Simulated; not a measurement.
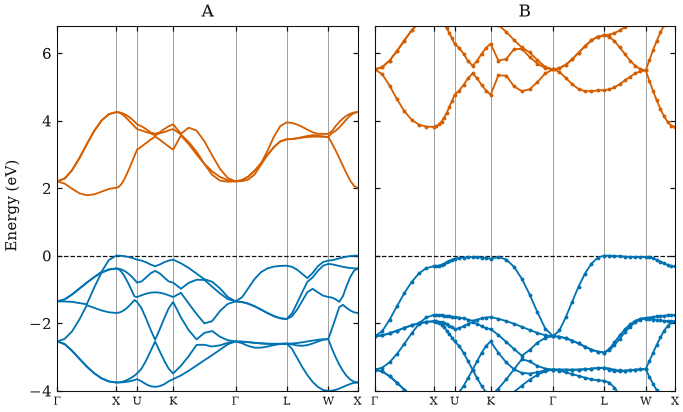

Band structures of two compounds with space group Fm-3m and 3 atoms in the cell that differ in one element, each in its own cell. Zero is the valence-band top, or the Fermi level for a metal. Computed with an electronic-structure code: DFT, PBE, PAW with the program's default frozen-core files, scalar-relativistic, no spin polarisation.

Which panel is which compound? They are GeF₂ and GeBr₂.

A is GeBr₂; B is GeF₂. Gaps along the path: GeF₂ 3.81 eV (indirect), at 14.2 Å³ per atom; GeBr₂ 1.79 eV (indirect), at 28.6 Å³ per atom. Going from F to the heavier Br narrows the gap by 2.02 eV.

Of two timed runs behind this (inputs of 3 atoms), the shorter needed 16 s of wall time and the longer 19 s, on one thread (processor not recorded). The program was a development build.
